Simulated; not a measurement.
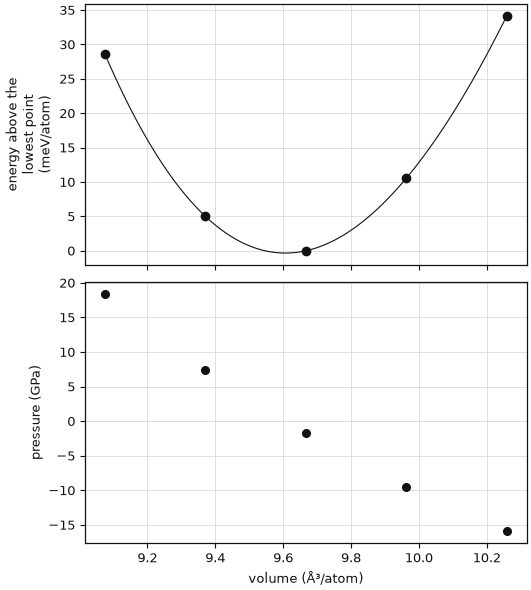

The figure shows the energy above the lowest point and pressure against volume for RhO₂, space group Fm-3m (No. 225) (one of a set of cubic test structures, which need not be the stable phase).

Calculation (development build): equation of state of a cubic crystal from periodic Kohn-Sham density functional theory without spin, third-order Birch-Murnaghan fit to the free energies; pressure corrected for the finite basis. Level: r2SCAN.

- structure type: fluorite
- atoms in cell: 3
- space group number: 225
- lattice centring: face-centred primitive
- k mesh: 12×12×12
- occupation method: Fermi–Dirac
- occupation width: 0.1 eV
- wave cutoff: 1050 eV
- datasets: hand-made PAW
- density tolerance: 1e−09 eV
- bands: 19
- density cutoff ratio: 5
- search for lower states: default
- xc grid level: 2

### How stiff is the solid, and where is its volume at rest?

A third-order Birch–Murnaghan fit gives V0 = 9.61 Å³/atom, B0 = 283 GPa and B′ = 4.7.

### What does the pressure do across the range?

It falls from 18.4 GPa at volume 9.08 Å³/atom to −15.9 GPa at 10.26 Å³/atom, and changes sign near 9.61 Å³/atom.

Keep in mind: cubic model structure, not the ambient form; no spin polarisation, a magnetic state may lie lower.
